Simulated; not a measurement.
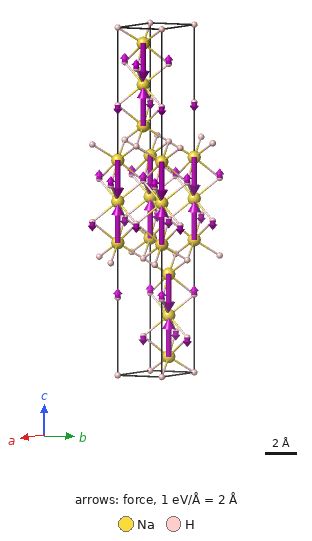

Starting geometry of crystalline NaH (a generated structure, set up in R-3m) (coarse preliminary run) with the computed forces as purple arrows. The picture is a ball-and-stick view of the conventional cell (3 times the calculation's cell), seen from a free direction. Lengths and directions refer to the drawn axes.

Level of theory: DFT PBE, scalar-relativistic, plane waves, PAW. Settings: plane-wave cutoff 420 eV; k-point mesh 6 × 6 × 6; occupations gaussian; smearing width 0.1 eV; no spin polarisation; cell and atoms relaxed; force threshold 0.04 eV/Å; at most 70 steps.

> Is this structure relaxed? If not, where do the atoms go?

It isn't relaxed: the largest force vector, on Na atoms, is 1.27 eV/Å. The atoms end up moving mostly along the starting forces (cosine between the two patterns 0.97). The largest moves relative to the cell, 0.15 Å, are those of Na atoms. H stays in place. The drawn cell changes as follows: a = b 2.948 → 3.356 Å (+13.8 %), c 22.707 → 25.974 Å (+14.4 %); the volume changes by +48.2 %. Some distances before and after: Na–Na 2.764 → 3.394 Å, Na–Na 2.948 → 3.356 Å, H–Na 2.021 → 2.386 Å, H–Na 2.134 → 2.432 Å. Among the angles between lasting bonds that change: H–Na–H 173.0° → 178.6°, Na–H–Na 86.3° → 90.6°, H–Na–H 93.7° → 89.4°. The space group stays R-3m (No. 166). The energy falls by 237 meV per atom in 5 accepted moves (7 points after the start). The largest force component goes from 1.3 to 0.013 eV/Å. The pressure goes from 20.15 to 0.24 GPa. At 2 points the geometry stayed and the basis and grid were re-selected for the new cell (energy shift of 9.4 meV per atom at most each time). Cost: 22 s on 1 thread of Arm Neoverse V1, with other jobs on the host, peak memory 0.34 GiB.
